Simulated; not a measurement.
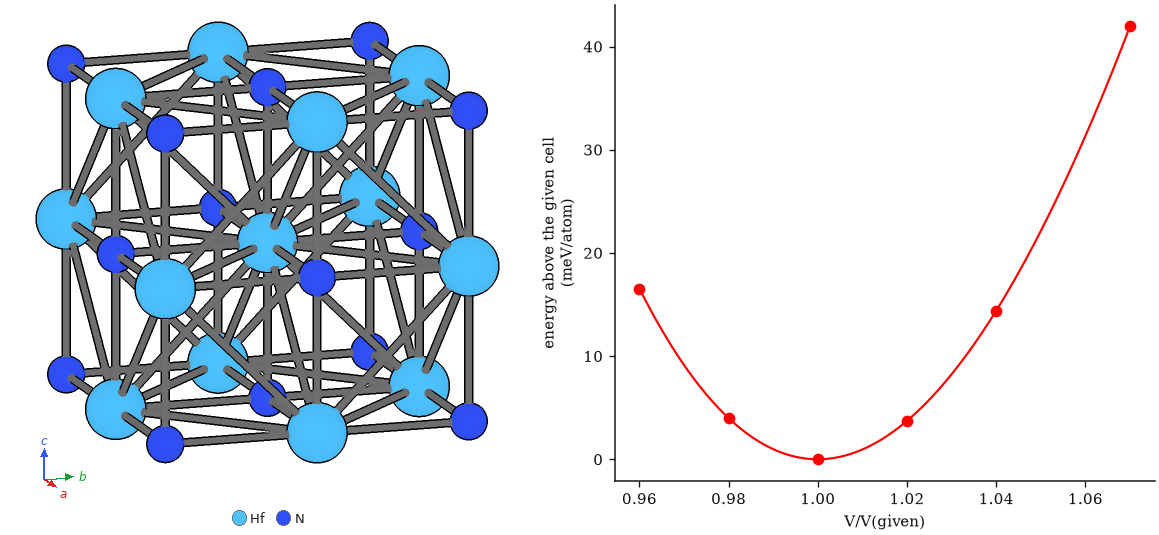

The picture above shows the energy above the given cell against V/V(given) for HfN, space group Fm-3m (No. 225) (cell built by us, not taken from a database). The conventional cell is drawn beside the plot.

Structure:
```cif
data_structure
_symmetry_space_group_name_H-M 'P 1'
_symmetry_Int_Tables_number 1
_cell_length_a 3.2140
_cell_length_b 3.2140
_cell_length_c 3.2140
_cell_angle_alpha 60.000
_cell_angle_beta 60.000
_cell_angle_gamma 60.000
_cell_volume 23.48
loop_
_atom_site_label
_atom_site_type_symbol
_atom_site_fract_x
_atom_site_fract_y
_atom_site_fract_z
_atom_site_occupancy
Hf1 Hf 0.50000 0.50000 0.50000 1
N1 N 0.00000 0.00000 0.00000 1
```

Calculation: plane-wave density functional theory, PAW datasets, Gaussian smearing 0.05 eV: equation of state, the given cell scaled in volume with shape and atoms relaxed at each volume; third-order Birch-Murnaghan fit. Level: PBE, spin-orbit.

- PAW set: soft_2
- wave cutoff: 420 eV
- k mesh: 12×12×12

V(given) is 11.74 Å³/atom.

This calculation gives: equilibrium volume 11.74 Å³/atom and bulk modulus 263 GPa.

Now N is replaced by C on all its sites, which gives HfC in the same structure. What happens?

The equilibrium volume rises from 11.74 to 12.55 Å³/atom (+6.9 %) and the bulk modulus falls from 263 to 235 GPa (−11 %).

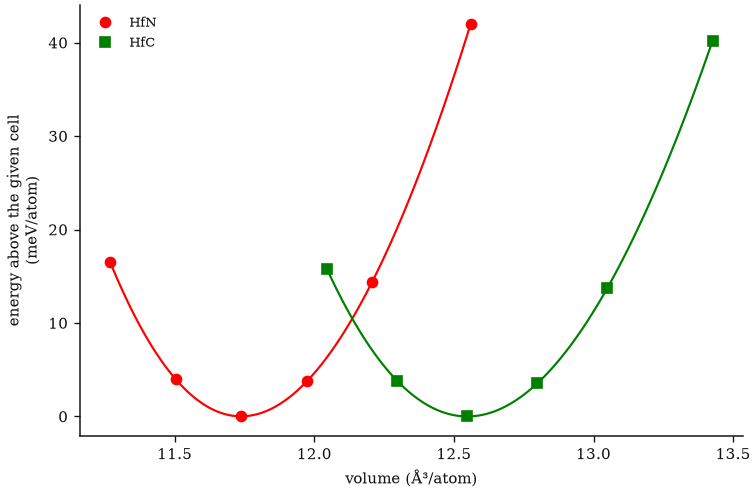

The two results together.

V0 and the bulk modulus come from third-order Birch–Murnaghan fits.

Cost: 12 of the runs behind this (inputs of 2 atoms) took 4 to 23 s of wall time each (median 4.6 s), on 4 threads of Arm Neoverse V1 or Arm Neoverse V2. Launch command: `dft run input.yaml --threads 4 --pin off --max-ram 7168MiB --backend cpu --events-out ev --progress --plain --runs-dir out`. The hosts were shared, and the program was a development build.
